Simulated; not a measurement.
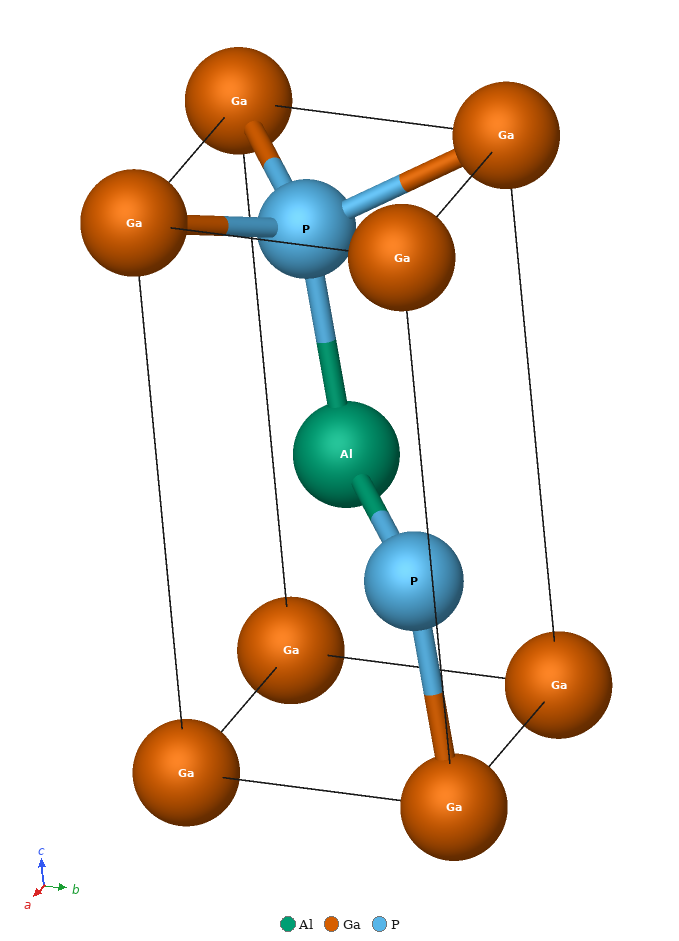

Structure drawing (ball-and-stick), viewed slightly off an axis. One cell (the run's own, in a reduced setting) is framed, with atoms on its boundary repeated.

```xyz
4
Lattice="-1.9471 3.3725 0.0000 -3.8943 0.0000 0.0000 -1.9471 1.1242 6.3594" Properties=species:S:1:pos:R:3 pbc="T T T"
Al   -3.8943    2.2484    3.1767
Ga   -5.8414    3.3725    0.0019
P    -3.8943    2.2484    5.5592
P    -5.8414    3.3725    2.3911
```

The calculation: DFT r2SCAN, scalar-relativistic, plane waves, PAW, with a kinetic-energy cutoff of 500 eV, k-points about 0.16 Å⁻¹ apart, Gaussian smearing of 0.02 eV, no spin polarisation.

> What net charge does each kind of atom have (Bader)?

Al +2.18 e; Ga +0.91 e; P -1.86 to -1.23 e.

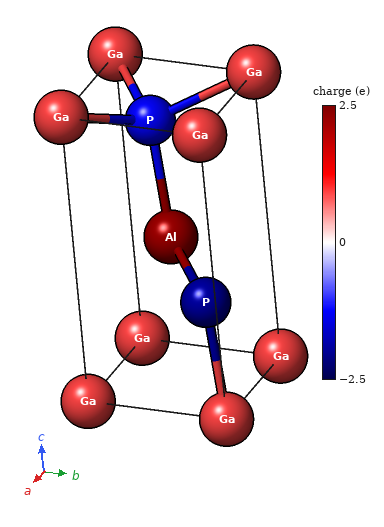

The atoms coloured by those charges.

The model was built from a structure type filled with these elements by a generator (whether the compound takes this form wasn't checked). Earlier steps of the study, as a rule a relaxation of our own, may have changed the cell and positions, so they can lie some per cent off the listed ones. It was run through an electronic-structure code as a DFT input.

Run time: the r2SCAN single point behind this (4 atoms in its input) needed 2.5 min on one thread of Intel Xeon 6975P-C (Granite Rapids), with a peak memory of 1.2 GiB. The command was `dft run input.yaml --threads 1 --pin off --max-ram 3072MiB --backend cpu --events-out ev --progress --plain --runs-dir out`. The host was shared with other jobs. The program was a development build.
